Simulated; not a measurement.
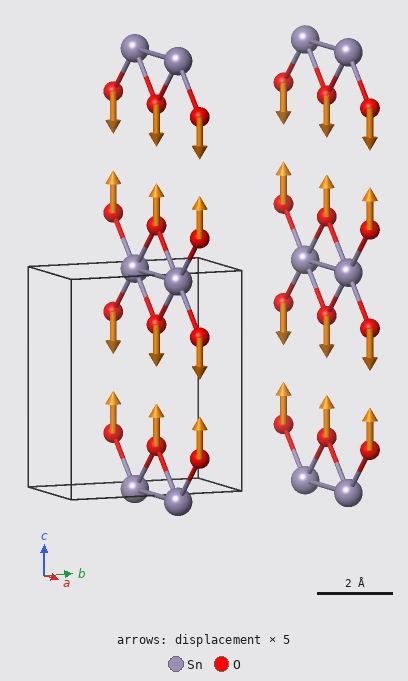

This is a relaxation of a crystal of SnO2 (a generated structure, set up in Pmmm). The starting structure is drawn; orange arrows show the displacements (the part carried along by the change of the cell is left out), 5 times their true length.

Style: ball-and-stick. Shown: the cell of the calculation, repeated 2 × 2 × 2 with one cell outlined, slightly off an axis.

The run lets cell and atoms move.

Level of theory: Kohn-Sham DFT of a periodic cell, PBE, built-in PAW.

Input file:
```yaml
crystal:
  lattice:
    - [3.02327, 0.0, 0.0]
    - [0.0, 4.96468, 0.0]
    - [0.0, 0.0, 5.97696]
  atoms:
    - { symbol: Sn, position: [0.5, 0.5, 0.0] }
    - { symbol: O, position: [0.0, 0.5, 0.77572] }
    - { symbol: O, position: [0.0, 0.5, 0.22428] }
hamiltonian:
  xc: pbe
  pseudopotentials: { kind: paw }
kpoints:
  mp_grid: { grid: [9, 6, 5] }
scf:
  occupations: { method: fermi_dirac, width: 0.05 }
output:
  forces: true
  stress: true
  eigenvalues: true
relax:
  f_tol: 0.01
  max_steps: 40
  cell: { stress_tol: 0.05, p_target: 20.0 }
```

Command:
```bash
dft run input.yaml --threads 2 --pin off --max-ram 5632MiB --backend cpu --events-out ev --progress --plain --runs-dir out
```

Atoms of which element are displaced furthest, and by how much?

Oxygen: up to 0.23 Å, against 0.00 Å for tin.

What did the optimiser do to the structure, and how much energy did it gain?

The largest moves relative to the cell, 0.23 Å, are those of O atoms. Sn stays in place. The drawn cell changes as follows: a 3.023 → 2.970 Å (−1.8 %), b 4.965 → 2.966 Å (−40.3 %), c 5.977 → 4.851 Å (−18.8 %); the volume changes by −52.4 %. Near-neighbour distances that change, for instance: Sn–Sn 3.023 → 2.970 Å, O–Sn 2.020 → 1.986 Å. The space group stays Pmmm (No. 47). Over 13 accepted moves (16 points after the start) the energy rises by 414 meV per atom. With the target pressure of 20 GPa, the enthalpy E + pV changes by −1540 meV per atom. Largest force component: 0.00054 eV/Å at the start, 0.00029 eV/Å at the end. The pressure goes from 0.47 to 19.97 GPa. The line search rejected the trial step at point 10 of the run, counted from 0. At 2 points the geometry stayed and the basis and grid were re-selected for the new cell (energy shift of 5.5 meV per atom at most each time). The run took 43 s on 2 threads of Arm Neoverse V1, with other jobs on the host, peak memory 0.4 GiB.
